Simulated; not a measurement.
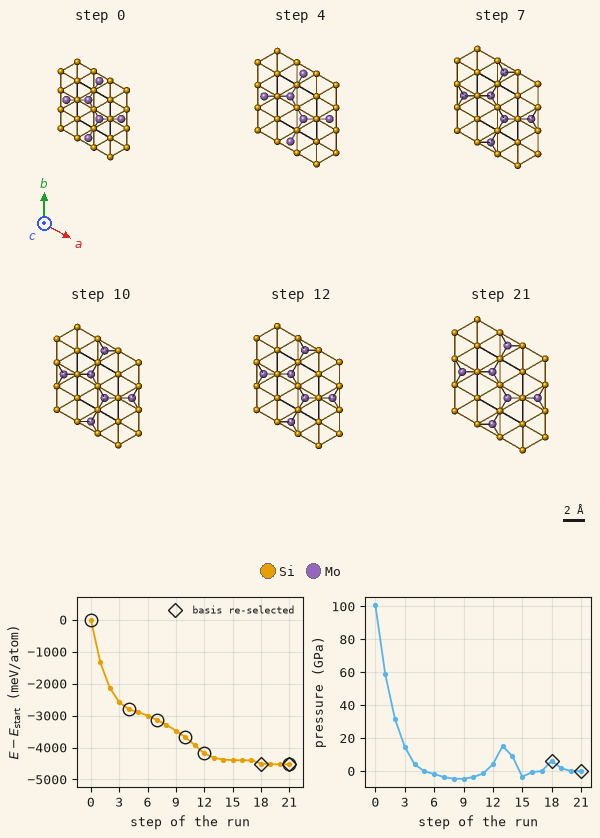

Frames of a relaxation of crystalline Si2Mo (a generated structure, set up in P6/mmm) (coarse preliminary run), marked on the history of the run. Style: ball-and-stick. Shown: the cell of the calculation, along the c axis.

These are results of DFT PBE, scalar-relativistic, plane waves, PAW, not measurements. Set-up: plane-wave cutoff 420 eV; k-point mesh 6 × 6 × 2; occupations gaussian; smearing width 0.1 eV; no spin polarisation; cell and atoms relaxed; force threshold 0.04 eV/Å; at most 70 steps.

Question: What happens along the run?

Answer: The atoms keep their places relative to the cell (all moves are under 0.005 Å). Cell: a = b 3.804 → 5.224 Å (+37.3 %), c 8.621 → 4.106 Å (−52.4 %). Volume −10.2 %. Among the contacts that change: Mo–Si 4.448 → 2.547 Å, Mo–Mo 2.196 → 3.016 Å, Si–Si 1.902 → 2.612 Å. New near contacts form: Mo–Si (4.45 → 2.55 Å). The space group stays P6/mmm (No. 191). Over 19 accepted moves (21 points after the start) the energy falls by 4526 meV per atom. All forces vanish by symmetry, so only the cell relaxes. Pressure: 100.63 GPa at the start and 0.00 GPa at the end. At 2 points the geometry stayed and the basis and grid were re-selected for the new cell (energy shift of 98.9 meV per atom at most each time). Energy changes below include the shifts from bases selected anew. From step 0 to 4: volume +31.1 %, energy −2794 meV per atom. From step 4 to 7: volume −10.5 %, energy −339 meV per atom. From step 7 to 10: volume −16.6 %, energy −542 meV per atom. From step 10 to 12: volume −13.3 %, energy −507 meV per atom. From step 12 to 21: volume +5.9 %, energy −343 meV per atom.

Timing: the PBE cell relaxation behind this (6 atoms in its input) took 66 s on one thread of Arm Neoverse V2, with a peak memory of 0.36 GiB. Launch command: `dft run input.yaml --threads 1 --pin off --max-ram 2560MiB --backend cpu --events-out ev --progress --plain --runs-dir out`. The host was shared, so the time is rough. The program was a development build.
